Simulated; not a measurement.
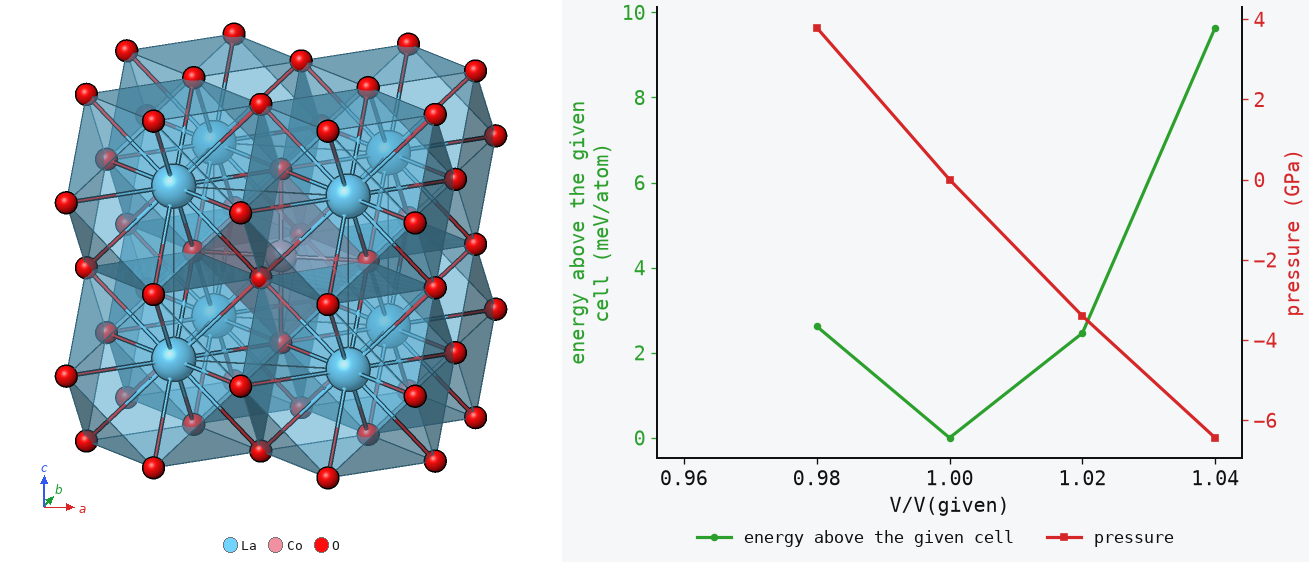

The figure shows the energy above the given cell and pressure against V/V(given) for LaCoO₃, space group Pm-3m (No. 221) (cell built by us, not taken from a database). The conventional cell is drawn beside the plot.

The given structure:
```
CELL_PARAMETERS angstrom
3.87086 0.00000 0.00000
0.00000 3.87086 0.00000
0.00000 0.00000 3.87086
ATOMIC_POSITIONS crystal
La 0.00000 0.00000 0.00000
Co 0.50000 0.50000 0.50000
O 0.00000 0.50000 0.50000
O 0.50000 0.50000 0.00000
O 0.50000 0.00000 0.50000
```

Method: plane-wave density functional theory, PAW datasets, Gaussian smearing 0.05 eV: equation of state, the given zero-pressure cell scaled in volume with shape and atoms relaxed (as far as symmetry leaves them free). Level: BLYP, collinear spin. Hubbard U_eff: Co 3.3 eV. The state reached is without moments.

```json
{"setting": "exact exchange fraction", "value": "0"}
{"setting": "fraction rule", "value": "fixed"}
{"setting": "exchange screening", "value": "0 1/Å"}
{"setting": "wave cutoff", "value": "420 eV"}
{"setting": "k mesh", "value": "6×6×6"}
```

V(given) is 11.60 Å³/atom.

The point at V/V(given) 0.96 is left out of the plot. What does the calculation give there?

| V/V(given) | energy above the given cell (meV/atom) | pressure (GPa) |
| --- | --- | --- |
| 0.96 | 11.31 | 8.03 |

Note: no spin-orbit coupling, which matters for these elements; in some of the runs the starting moments died away; state of the open shells carried from another run.

Cost: 5 of the runs behind this (BLYP+U single point; inputs of 5 atoms) took 1.8 s of wall time each, on 8 threads of Arm Neoverse V2. Launch command: `dft run input.yaml --threads 8 --pin off --max-ram 12288MiB --backend cpu --events-out ev --progress --plain --runs-dir out`. The hosts were shared, and the program was a development build.
